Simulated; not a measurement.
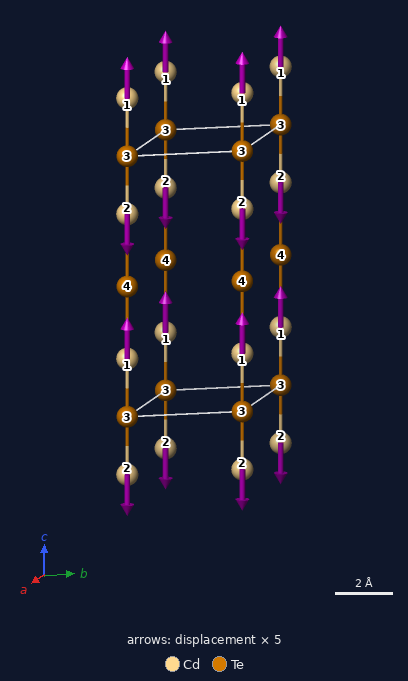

A relaxation of a crystal of CdTe (a generated structure, set up in P6/mmm) (coarse preliminary run). The starting structure is drawn; purple arrows show the displacements (the part carried along by the change of the cell is left out), 5 times their true length.

The picture is a ball-and-stick view of the cell of the calculation, seen slightly off an axis.

Method: DFT PBE, scalar-relativistic, plane waves, PAW. (plane-wave cutoff 420 eV; k-point mesh 6 × 6 × 2; occupations gaussian; smearing width 0.1 eV; no spin polarisation; cell and atoms relaxed; force threshold 0.04 eV/Å; at most 70 steps)

> Atoms of which element are displaced furthest, and by how much?

Cadmium: up to 0.30 Å, against 0.00 Å for tellurium.

> Describe the change and its energy.

The largest moves relative to the cell, 0.30 Å, are those of Cd1 and Cd2. Cd1 goes along +c. Te stays in place. The volume changes by +22.2 %, with a = b 4.117 → 4.235 Å (+2.9 %), c 9.426 → 10.883 Å (+15.5 %). Among the contacts that change: Cd1–Te3 2.097 → 2.721 Å, Cd1–Te4 2.616 → 2.721 Å. The space group stays P6/mmm (No. 191). Over 6 accepted moves (8 points after the start) the energy falls by 1317 meV per atom. Largest force component: 12 eV/Å at the start, under 0.0001 eV/Å at the end. The pressure goes from 23.34 to 0.00 GPa. At 2 points the geometry stayed and the basis and grid were re-selected for the new cell (energy shift of 4.0 meV per atom at most each time). The run took 2 min on 1 thread of Intel(R) Xeon(R) Processor @ 2.50GHz (Skylake/Cascade Lake), on a shared host, peak memory 0.47 GiB.
